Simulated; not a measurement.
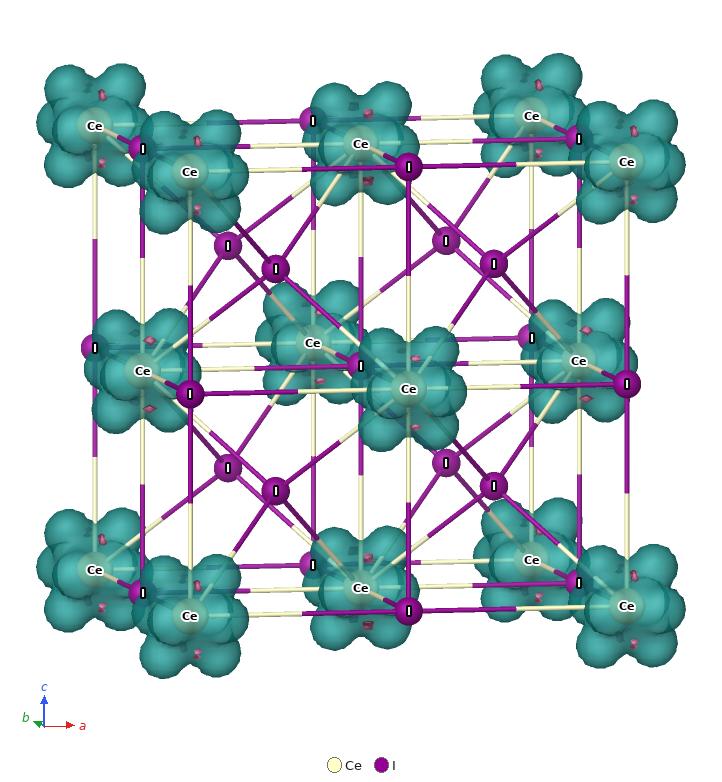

The picture shows: CeI₃. Isosurfaces of the magnetisation density (up minus down) at +0.03 (teal) and −0.03 e/Å³ (pink), seen slightly off an axis. Sticks mark near contacts.

Space group Fm-3m; started from the BiF3 prototype, which need not be the ambient phase; the SCF solution may not be the lowest one; no Hubbard U on the f states and no spin–orbit coupling; spin-polarised.

The calculation used an electronic-structure code, DFT PBE, scalar-relativistic, plane waves, PAW.

The density is the valence pseudo-density of a PAW calculation; it isn't the true density close to the nuclei.

Q: Where is the spin, and how is it ordered?

A: The spin density sits on Ce: +1.1 μB (×4) in one cell of 16 atoms, with smaller moments on other sites: I (up to −0.05 μB): parallel moments, as they must be, since the calculation's own cell holds one magnetic site. The cell of the calculation (4 atoms) carries 1.0 μB of net spin moment.

Run time: the run behind this (4 atoms in its input, 2 SCF iterations) needed 50 s of wall time on 2 threads of Arm Neoverse V1, with a peak memory of 1 GiB. The host was shared, so the time is rough. The program was a development build.
